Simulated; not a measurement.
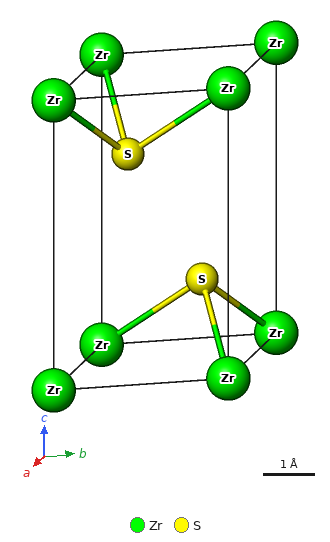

*The input geometry (ball-and-stick view of the cell of the calculation, seen slightly off an axis). An atom can appear more than once, as a periodic image.*

Near neighbours in the periodic cell (some may lie outside the picture): Zr has 6 S at 2.54 Å; S has 3 Zr at 2.54 Å.

**Band-structure calculation of ZrS₂**

- system: ZrS₂ (3 atoms in the cell)
- method: DFT, PBE, plane waves, PAW, no spin polarisation

The structure was built on a prototype by a generator. The geometry comes from this level: r2scan-rvv10 (a point of a series of strains). It belongs to a series of runs on one base structure; here: epitaxial_xy strain -3.0%.

Output:
```
scf.n_extra_bands = 4 over 12 filled bands (N_el = 24.0): the run solves 16 bands
Engine: dft, x86_64-unknown-linux-gnu
Pseudopotentials: kind: paw
Pseudopotential: Zr, paw, valence charge 12, recommended cutoff 420 eV (normal), Zr.paw
Pseudopotential: S, paw, valence charge 6, recommended cutoff 420 eV (normal), S.paw
Functional definition: PBE
  parameter kappa = 0.804
  parameter beta = 0.06672455060314922
  exchange = pbe_x(kappa = kappa, mu = beta*pi^2/3)
  correlation = pbe_c(beta = beta)
Crystal: 3 atoms, lattice volume = 65.294 Å³
Basis set: ecut = 420 eV, 1285 PW (Γ), exchange–correlation on 48×48×80 points (8 copies of the dense FFT grid, shifted against one another)
Bands: 16, of which v1, the nominal top of the filled ones, is band 12 counted from 1 (11 counted from 0)
Symmetry: 12 space group operations
Space group: P-3m1 (ITA 164), of the structure as read, at distance tolerance 4.0e-5 Å
k-points: 69 of 576
Non-local potential: Zr, projectors of the file, l = 0: 3, l = 1: 2, l = 2: 2, l = 3: 2
Non-local potential: S, projectors of the file, l = 0: 2, l = 1: 2, l = 2: 2
PAW form: soft (Blöchl's): semilocal exchange-correlation on the pseudo side does not see the compensation charge
PAW one-centre angular grid: Zr, 590 points (default); XC on 64 Gauss nodes
PAW one-centre angular grid: S, 110 points (default); XC on 64 Gauss nodes
Initial density: superposition of atomic densities (neutral atoms: chi_scale 0, normalization atom), corrected by the library's trained network
Initial wavefunctions: pseudopotential atomic-orbital guess
Functional: x = pbe(κ = 0.804, μ = 0.2195149727645171), c = pbe(β = 0.06672455060314922)
SCF iter   1: F=—  HF=-5992.545568 eV  |F-HF|=—  |Δ(HF+E_count)|=         —  Δρ=1.29e-3  dr2=1.66e-3  ethr=1.77e-3  ⟨swp⟩=6.1  Hψ=6190  notcnv=0
preconditioner: auto → Resta (q_TF=auto, 2.309 Å⁻¹)  ε∞=6.3  [insulator: Δε(μ)=0.637 eV  Ē_g=7.976 eV  σ=0.020 eV  W_gap=1.00  n_scr=22 (ndim 8)  ℏωp=18.4 eV  f_vac=0.013  D(μ)=0.00/eV (n_scr^D=0)  ε∞_Penn≈6.3]
SCF iter   2: F=—  HF=-5992.544627 eV  |F-HF|=—  |Δ(HF+E_count)|=   9.41e-4  Δρ=6.65e-4  dr2=3.38e-4  ethr=6.93e-6  ⟨swp⟩=2.2  Hψ=2330  notcnv=0
SCF iter   3: F=—  HF=-5992.544833 eV  |F-HF|=—  |Δ(HF+E_count)|=   2.06e-4  Δρ=1.48e-4  dr2=1.22e-5  ethr=1.41e-6  ⟨swp⟩=2.0  Hψ=1518  notcnv=0
SCF iter   4: F=—  HF=-5992.544901 eV  |F-HF|=—  |Δ(HF+E_count)|=   6.79e-5  Δρ=4.18e-5  dr2=1.77e-6  ethr=5.06e-8  ⟨swp⟩=2.0  Hψ=1661  notcnv=0
SCF iter   5: F=—  HF=-5992.544902 eV  |F-HF|=—  |Δ(HF+E_count)|=   1.02e-6  Δρ=1.00e-5  dr2=1.02e-7  ethr=7.39e-9  ⟨swp⟩=2.0  Hψ=1532  notcnv=0
SCF iter   6: F=-5992.544902 eV  HF=-5992.544902 eV  |F-HF|=4.75e-9  |Δ(HF+E_count)|=   1.21e-7  Δρ=2.41e-6  dr2=6.17e-9  ethr=4.17e-10  ⟨swp⟩=8.9  Hψ=6691  notcnv=0
SCF 1 converged in 6 iterations: F = -5992.544902 eV  dr2 = 6.17e-9
  greatest PAW one-centre occupation: 0.995 electrons in one spin orbital (limit 2), on the Zr atom at site 0 (counted from 0), in its partial waves of l = 0
NSCF: frozen V_eff on 7 k-points
SCF converged after 6 iterations
Free energy (F): -5992.544902 eV
Harris-Foulkes:  -5992.544902 eV  (|F-HF|=4.75e-9)
Internal energy: -5992.544902 eV  (E = F + TS)
E sigma→0 (E₀):  -5992.544902 eV
Fermi energy:    7.952505 eV
--- Per-component energies (eV) ---
  E_band       = -152.272350
  E_kinetic    = 549.059693
  E_local      = -1279.242220  (includes V_loc(G=0)·N_el)
  E_nonlocal   = 134.819999
  E_hartree    = 450.279960
  E_xc         = -357.716187
  E_vxc        = -368.118787  (∫ρ·V_xc dr)
  E_paw        = -4153.966905  (= ΣΔE_a)
  E_vpaw       = -89.352227  (= ΣTr[D̂ρ^β])
  E_aug_tail   = 0.000027  (compensation charges beyond the density's cutoff)
  E_ewald      = -1335.779268
  E_smearing   = -0.000000  (= −TS)
  E_closure    = 0.000000  (closes the sum)
  Σ components = -5992.544902   (vs F -5992.544902, Δ=0.00e0)
--- Forces (eV/Å), atoms counted from 1 ---
  atom   1  Zr     0.00000000     0.00000000     0.00000000
  atom   2  S      0.00000000    -0.00000000     0.05703752
  atom   3  S      0.00000000     0.00000000    -0.05703752
  max |Σ_I F_I| component: 6.94e-18 eV/Å
--- Stress (GPa, compression-positive) ---
        6.170151       0.000000       0.000000
        0.000000       6.170151      -0.000000
        0.000000      -0.000000       2.232046
  P = ⅓ Tr σ = 4.8574 GPa (48.574 kbar)
--- Band table (eV; the first three rows and the last of 69) ---
  k-point 0: bands = ["-41.2081", "-19.3075", "-19.1183", "-19.1183", "-5.2783", "-3.7536", "2.9206", "4.9432", "4.9432", "7.5275", "7.6358", "7.6358", "9.2615", "9.2615", "9.7175", "12.5089"]
  k-point 1: bands = ["-41.2081", "-19.3078", "-19.1183", "-19.1183", "-5.1547", "-3.9532", "3.3688", "4.9636", "4.9636", "6.6024", "7.5614", "7.5614", "9.2442", "9.2442", "10.0967", "12.7011"]
  k-point 2: bands = ["-41.2081", "-19.3081", "-19.1183", "-19.1183", "-4.9786", "-4.2012", "4.0812", "4.9847", "4.9847", "5.5797", "7.4890", "7.4890", "9.2266", "9.2266", "10.2937", "12.9064"]
  k-point 68: bands = ["-41.1766", "-19.3567", "-19.3567", "-19.2173", "-3.8517", "-3.8517", "3.9809", "3.9809", "4.4588", "5.4638", "5.6376", "5.6376", "10.2185", "10.4619", "10.4619", "13.4733"]
```

File bands.tsv:
```
# k_distance	band_0	band_1	band_2	band_3	band_4	band_5	band_6	band_7	band_8	band_9	band_10	band_11	band_12	band_13	band_14	band_15
# fermi_ev = 7.952505
# lock_threshold_ev = 1e-6
# [0, 0, 0] at k_distance = 0.000000
# [0.5, 0, 0] at k_distance = 1.017797
# [0.3333333333, 0.3333333333, 0] at k_distance = 1.605422
# [0, 0, 0.5] at k_distance = 2.894377
# [0.5, 0, 0.5] at k_distance = 3.912174
# [0.3333333333, 0.3333333333, 0.5] at k_distance = 4.499799
# [0, 0.5, 0.5] at k_distance = 5.087424
# levels_relative_to = fermi_ev
# free_energy_ev = -5992.544902
# largest_residual_norms_ev = 6.687e-4 2.262e-4 2.398e-4 2.856e-4 7.109e-4 9.837e-4 1.662e-3 1.466e-3 1.292e-3 1.090e-3 1.257e-3 1.459e-3 4.939e-4 6.599e-4 8.947e-4 2.258e-3
0.000000	-49.160646	-27.259964	-27.070785	-27.070785	-13.230802	-11.706135	-5.031907	-3.009291	-3.009291	-0.425002	-0.316730	-0.316730	1.309042	1.309042	1.765027	4.556413
1.017797	-49.132586	-27.417270	-27.178700	-27.146302	-12.136898	-11.636990	-4.932829	-3.088346	-3.031536	-2.817012	-2.292844	-1.465274	0.587171	3.268645	3.705980	5.527310
1.605422	-49.129072	-27.309297	-27.309297	-27.169516	-11.798402	-11.798402	-3.895992	-3.890458	-3.890458	-2.531337	-2.531337	-1.884863	2.186820	2.965215	2.965215	4.788239
2.894377	-49.160643	-27.260650	-27.070766	-27.070766	-12.931114	-12.153735	-3.871293	-2.967783	-2.967783	-2.372785	-0.463545	-0.463545	1.274144	1.274144	2.341165	4.953859
3.912174	-49.132584	-27.417153	-27.178983	-27.146284	-12.238360	-11.503609	-5.022506	-3.730091	-2.978698	-2.896845	-1.194323	-1.170751	0.322686	3.259790	3.681484	4.961582
4.499799	-49.129070	-27.309224	-27.309224	-27.169764	-11.804226	-11.804226	-3.971591	-3.971591	-3.493694	-2.488695	-2.314895	-2.314895	2.266009	2.509372	2.509372	5.520753
5.087424	-49.132584	-27.417153	-27.178983	-27.146284	-12.238360	-11.503609	-5.022506	-3.730090	-2.978698	-2.896845	-1.194323	-1.170751	0.322686	3.259790	3.681484	4.961582
```

File v_z.tsv:
```
# z_ang	v_es[eV]	v_tot[eV]
# format = dft-planar-average/11
# xc	pbe
# density_cutoff_ev	1680
# datasets	Zr=:simpson_from_first_knot:soft	S=:simpson_from_first_knot:soft
# lattice	3.564167112	0.000000000	0.000000000
# lattice	-1.782083556	3.086659263	0.000000000
# lattice	0.000000000	0.000000000	5.935053778
# sites	3
# site	40	0.000000000	0.000000000	0.000000000
# site	16	0.000000000	2.057772842	1.492916477
# site	16	1.782083556	1.028886421	4.442137301
0.000000	-6.680424e0	-1.895908e1
0.148376	-6.124621e0	-1.837705e1
0.296753	-4.581488e0	-1.672690e1
0.445129	-2.383881e0	-1.432793e1
0.593505	-8.288007e-2	-1.175784e1
0.741882	1.520971e0	-9.891007e0
0.890258	1.977247e0	-9.228763e0
1.038634	1.799764e0	-9.349754e0
1.187011	1.741699e0	-9.554666e0
1.335387	1.984644e0	-9.477061e0
1.483763	2.422511e0	-8.995037e0
1.632140	3.033789e0	-8.034379e0
1.780516	3.948171e0	-6.501229e0
1.928892	5.409130e0	-4.282608e0
2.077269	7.457870e0	-1.469375e0
2.225645	9.599781e0	1.481847e0
2.374022	1.120161e1	3.929372e0
2.522398	1.214771e1	5.674454e0
2.670774	1.269300e1	6.901194e0
2.819151	1.297936e1	7.623228e0
2.967527	1.306847e1	7.855299e0
3.115903	1.297936e1	7.623228e0
3.264280	1.269300e1	6.901194e0
3.412656	1.214771e1	5.674454e0
3.561032	1.120161e1	3.929372e0
3.709409	9.599781e0	1.481847e0
3.857785	7.457870e0	-1.469375e0
4.006161	5.409130e0	-4.282608e0
4.154538	3.948171e0	-6.501229e0
4.302914	3.033789e0	-8.034379e0
4.451290	2.422511e0	-8.995037e0
4.599667	1.984644e0	-9.477061e0
4.748043	1.741699e0	-9.554666e0
4.896419	1.799764e0	-9.349754e0
5.044796	1.977247e0	-9.228763e0
5.193172	1.520971e0	-9.891007e0
5.341548	-8.288007e-2	-1.175784e1
5.489925	-2.383881e0	-1.432793e1
5.638301	-4.581488e0	-1.672690e1
5.786677	-6.124621e0	-1.837705e1
```

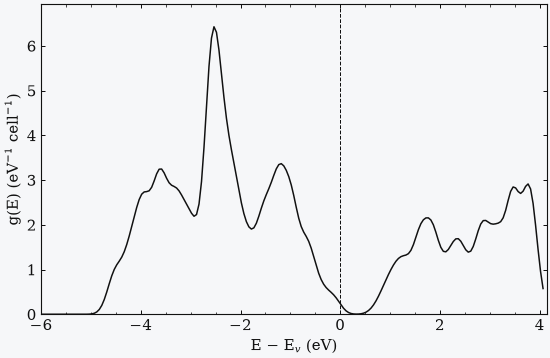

*Density of states (the curve is built from the levels of the k mesh with Gaussians 0.3 eV wide, which also blur the band edges), with energies from the valence-band top.*

There is a gap of 0.64 eV on the k-point mesh. Small ripples come from the finite k-point mesh.

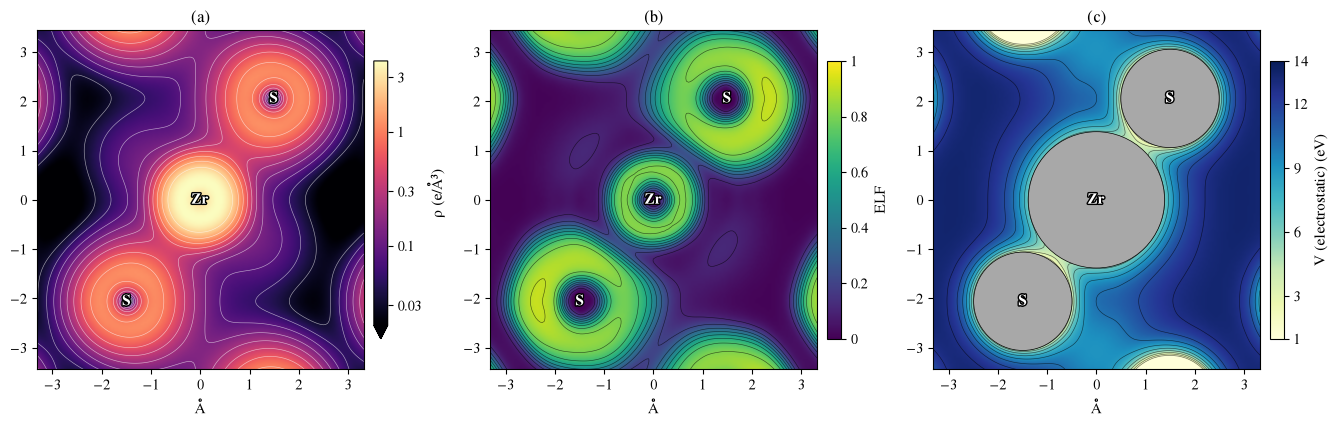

*(a) valence charge density (pseudo); (b) ELF; (c) electrostatic potential energy of an electron on the (110) plane of the conventional cell. Grey discs, where drawn, cover atomic cores.*

Zr–S (2.54 Å): ρ is about 0.45 e/Å³ halfway; the ELF is about 0.40 at the midpoint. Away from the nuclei the density in this plane falls to 0.01 e/Å³ at its lowest. The strong features right at Zr lie inside the PAW spheres (semicore, d or f shells) and say nothing about bonding. Outside the cores the potential energy rises away from the atoms and is highest about 2.5 Å from the nearest atoms; outside the discs it spans about 12 eV, and its zero is arbitrary. Core electrons are frozen (PAW), so the fields are smoothed inside the atomic spheres.

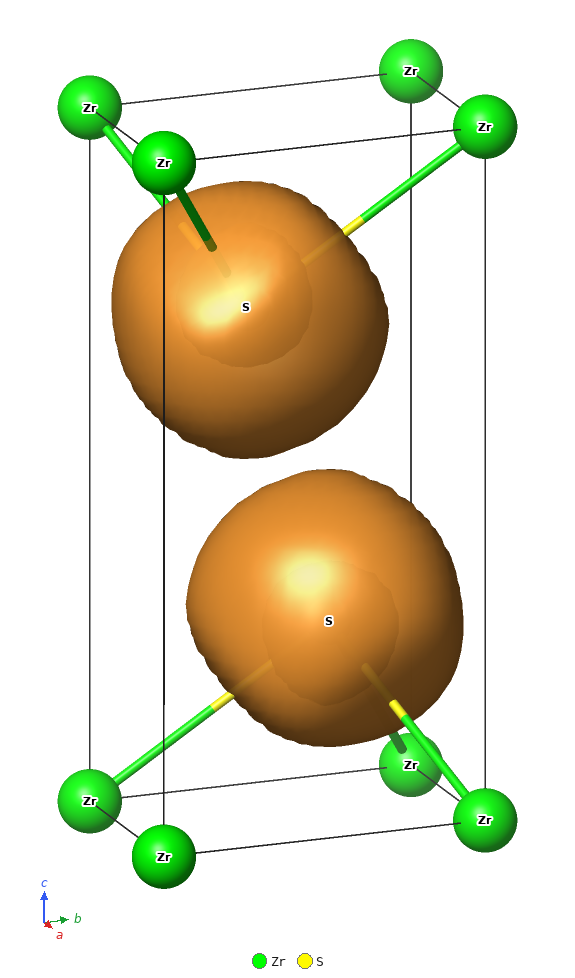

*Isosurface of the electron localisation function at 0.75 (orange), seen slightly off an axis. Core shells and regions of very low density are left out. Sticks mark near contacts. The outline is the cell set on symmetry axes.*

Along the contacts the grid gives the following. Zr–S (2.54 Å): the ELF is about 0.40 at the midpoint.

This output came from the following input.

Input:
```yaml
crystal:
  lattice:
    - [3.5641671124, 0.0, 0.0]
    - [-1.7820835562, 3.0866592627, 0.0]
    - [0.0, 0.0, 5.9350537783]
  atoms:
    - { symbol: Zr, position: [0.0, 0.0, 0.0] }
    - { symbol: S, position: [0.3333333333, 0.6666666667, 0.2515421988] }
    - { symbol: S, position: [0.6666666667, 0.3333333333, 0.7484578012] }
kpoints:
  mp_grid: { grid: [12, 12, 4] }
  band_path:
    path:
      - [0.0, 0.0, 0.0]
      - [0.5, 0.0, 0.0]
      - [0.3333333333, 0.3333333333, 0.0]
      - [0.0, 0.0, 0.5]
      - [0.5, 0.0, 0.5]
      - [0.3333333333, 0.3333333333, 0.5]
      - [0.0, 0.5, 0.5]
    npoints: 1
hamiltonian:
  xc: pbe
scf:
  occupations: { method: fermi_dirac, width: 0.02 }
  n_extra_bands: 4
output:
  forces: true
  stress: true
  eigenvalues: true
  write_density: true
  write_potential: true
  elf: true
  volumetric_format: npy
```

Launch command:
```bash
dft run input.yaml --threads 2 --pin off --max-ram 20275MiB --backend cpu --events-out ev --progress --plain --runs-dir out
```

Results in brief:

```csv
quantity,value
outcome,converged
space group (tolerance 0.01 Å),P-3m1 (164)
electrons treated,24
free energy,−5992.5449 eV
Fermi energy,7.953 eV
band gap,0.64 eV
pressure,4.86 GPa
largest force (length of the vector),0.057 eV/Å
hardware,"2 threads of AMD EPYC (Zen 3), 288 GiB of memory available, shared host"
wall time,1.6 s (CPU time 3 s)
peak memory,0.58 GiB
```
